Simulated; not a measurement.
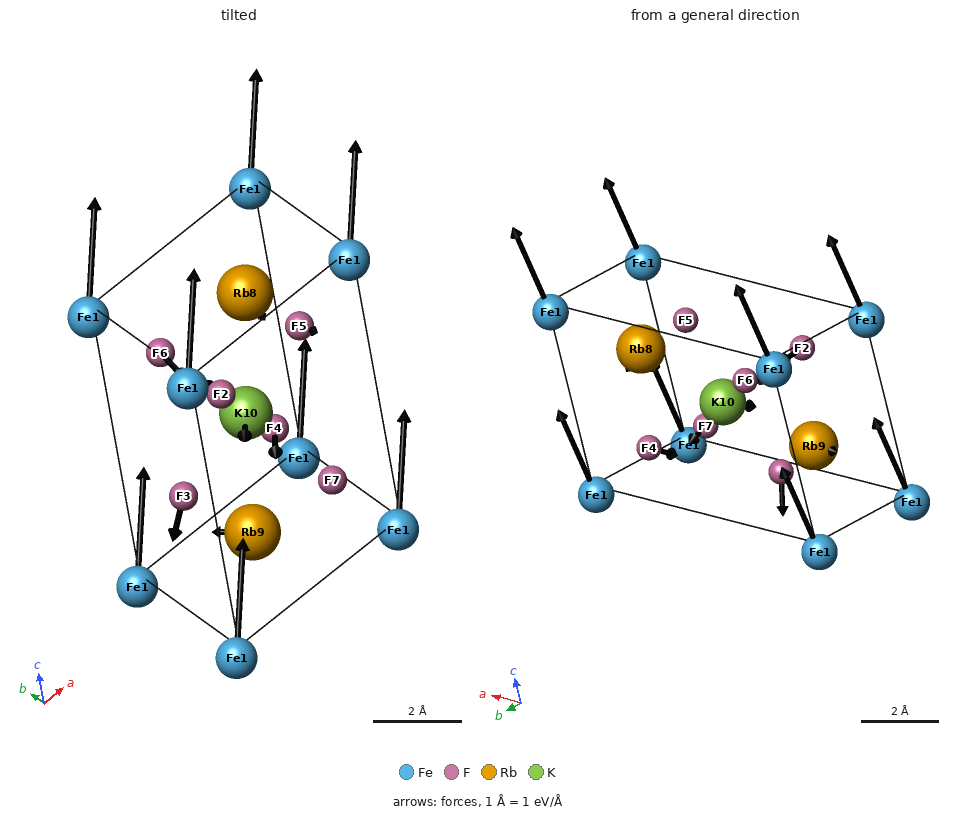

Spheres-only representation of a periodic structure, projected slightly off an axis and from a general direction. The wireframe shows the cell (the run's own, in a reduced setting). The arrows are the computed forces on the atoms.

System: KRb2FeF6. Calculation details: DFT, PAW plane waves, PBE; wavefunction cutoff 420 eV, k-points about 0.31 Å⁻¹ apart, Fermi-Dirac smearing of 0.1 eV, collinear spins.

Q: Do the forces show a relaxed structure?

A: No. The atoms still feel forces of up to about 2.4 eV/Å, far above a usual threshold of 0.01 to 0.03 eV/Å.

Q: Where does the largest force act?

A: Fe1, about 2.4 eV/Å.

Origin: a known structure type with the cell strained and the atoms shaken on purpose; unrelaxed. It went into a calculation with the program.

Cost: the run behind this (10 atoms in its input) took 32 s on 2 threads (processor not recorded). The program was a development build.
